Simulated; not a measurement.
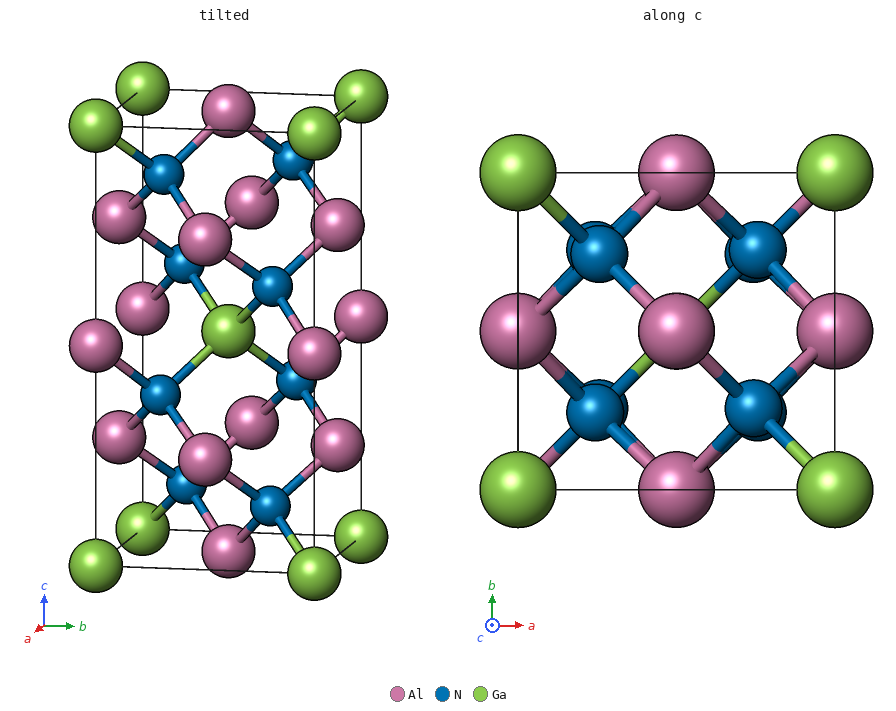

Ball-and-stick representation of a periodic structure, projected slightly off an axis and along the c axis. One conventional unit cell is outlined, and atoms on its boundary appear in each equivalent place.

Al3GaN4, space group I-42m (No. 121), a = 4.402 Å, b = 4.402 Å, c = 8.800 Å, α = 90.00°, β = 90.00°, γ = 90.00°. The model was built from a structure type filled with these elements by a generator (whether the compound takes this form wasn't checked). Earlier steps of the study, as a rule a relaxation of our own, may have changed the cell and positions, so they can lie some per cent off the listed ones. The program was used for an electronic-structure calculation on it.

This one geometry was computed with an electronic-structure code (DFT, plane waves, PAW) at five levels of theory: HSE06, r2SCAN, PBE0, PBE and PBE with spin-orbit coupling. It was relaxed beforehand with r2SCAN.

### Which level gives the highest pressure at this volume, and what does that say about its equilibrium volume?

Highest: PBE (5.0 GPa) and PBE with spin-orbit coupling (5.0 GPa), which points to the largest equilibrium volume. Lowest, with the smallest volume: HSE06 (-0.5 GPa) and PBE0 (-0.6 GPa). Levels within 0.5 GPa of each other can't be told apart.

### How does the band gap change with the level of theory?

PBE with spin-orbit coupling: a gap of 3.40 eV, indirect; PBE: a gap of 3.41 eV, indirect; r2SCAN: a gap of 3.98 eV, indirect; HSE06: a gap of 4.61 eV, indirect; PBE0: a gap of 5.34 eV, indirect.

### Collect the results in a table.

| level | cutoff (eV) | k-mesh of the run's cell | gap (eV) | pressure (GPa) |
| --- | --- | --- | --- | --- |
| HSE06 | 420 | 6×6×6 | 4.61 | -0.5 |
| r2SCAN | 500 | 8×8×8 | 3.98 | 0.0 |
| PBE0 | 420 | 6×6×6 | 5.34 | -0.6 |
| PBE | 420 | 8×8×8 | 3.41 | 5.0 |
| PBE with spin-orbit coupling | 420 | 8×8×8 | 3.40 | 5.0 |

Gaps are taken on the k-mesh, the band path or extra points of each run.

Cost: 5 timed runs behind this (inputs of 8 atoms) took 5.5 s to 2.2 min of wall time each (median 23 s), on 4 threads of Arm Neoverse V2. Of these: PBE band structure, 5.5 s; r2SCAN single point, 10 s; HSE06 single point, 2.2 min; PBE0 single point, 2.2 min. Launch command: `dft run input.yaml --threads 4 --pin off --max-ram 6451MiB --backend cpu --events-out ev --progress --plain --runs-dir out`. The times give a sense of scale, and aren't a controlled comparison. The hosts were shared, and the program was a development build.
